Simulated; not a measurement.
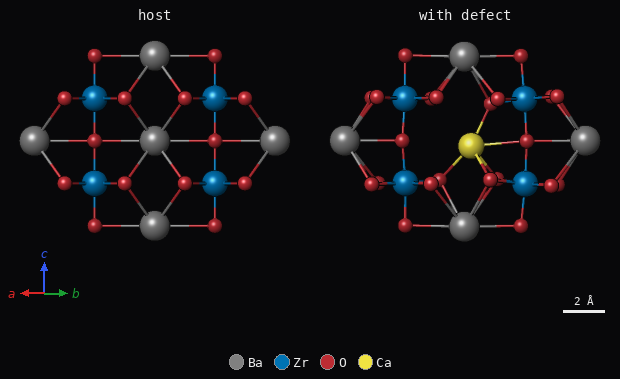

Left: perfect BaZrO$_{3}$. Right: the same region with one point defect, after relaxing the atoms in a supercell of 40 sites. The picture is a ball-and-stick view of the atoms within 6.0 Å of one point, in a slice 4.2 Å thick across the line of sight, seen along [110].

Method: DFT, PBEsol, PAW, plane waves. Settings: plane-wave cutoff 420 eV; k-point mesh 1 × 1 × 1; mesh shifted by (0.25, 0.25, 0.25); no spin polarisation. Fermi-Dirac smearing of 0.01 eV. The axes drawn are those of the host's conventional cell.

**What kind of defect was made?**

A barium atom is replaced by calcium.

The charge state of the cell is 0.

**How does the lattice respond?**

In the host the Ba atom has 12 O at 2.96 Å; the Ca atom ends with 6 O at 2.43 to 2.77 Å. Of the host's atoms, an oxygen atom moves furthest from its site, by 0.39 Å. The Ca atom itself moves about 0.52 Å from where it was put, the exact value depending on how a shift of the host is counted.

Limits of the set-up: the periodic images lie only 8.4 Å apart, so the values are limited by the cell's size.

The PBEsol relaxation behind this (40 atoms in its input) took 7.9 s (wall time) on one NVIDIA GB200 GPU, with 8 threads of Arm Neoverse V2. Command: `dft run in.yaml --threads 8 --pin off --max-ram 118750MiB --runs-dir r --events-out ev --progress --plain --backend cuda --devices 0, --max-vram 170GiB`. The machine was shared with other jobs. The program was a development build.
